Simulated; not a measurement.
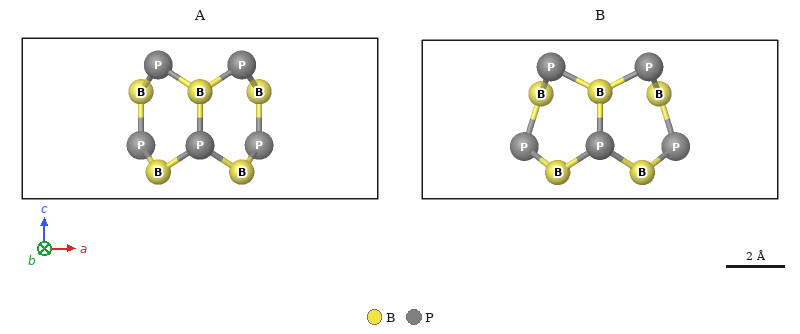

Two geometries of a wire of composition BP, drawn at one scale. One is the start of a relaxation, the other its converged end. Style: ball-and-stick. Shown: the cell of the calculation, with the vacuum cut short, along the b axis.

Computed with DFT PBE, scalar-relativistic, plane waves, PAW. Settings: plane-wave cutoff 420 eV; k-point mesh 1 × 1 × 9; occupations gaussian; smearing width 0.05 eV; no spin polarisation; cell relaxed at fixed a, b, alpha, beta, gamma; force threshold 0.02 eV/Å; at most 45 steps.

**Which geometry has the lower energy?**

Structure B is the relaxed one. Case: (4,0) tube. After 18 accepted moves (23 points after the start) the energy has fallen by 2.841 eV per cell of the calculation. The largest force component goes from 1.9 to 0.016 eV/Å. The line search rejected the trial steps at points 8, 9, 11, 20 of the run, counted from 0. At 1 point the geometry stayed and the basis and grid were re-selected for the new cell (energy shift of 1.8 meV per cell of the calculation at most each time). The largest moves relative to the layer's centre, 0.58 Å, are those of P atoms. Largest moves by element: P 0.58 Å, B 0.31 Å. Along the periodic axis the drawn cell goes c 5.567 → 5.495 Å (−1.3 %). Some distances before and after: P–P 2.894 → 3.390 Å, P–P 2.894 → 3.285 Å, B–P 1.820 → 1.924 Å, B–P 1.820 → 1.903 Å. Among the angles between lasting bonds that change: B–P–B 105.3° → 81.0°, P–B–P 105.3° → 125.9°, B–P–B 105.3° → 89.3°. The run took 3.8 min on 4 threads of Arm Neoverse V2, on a shared host, peak memory 1.3 GiB.
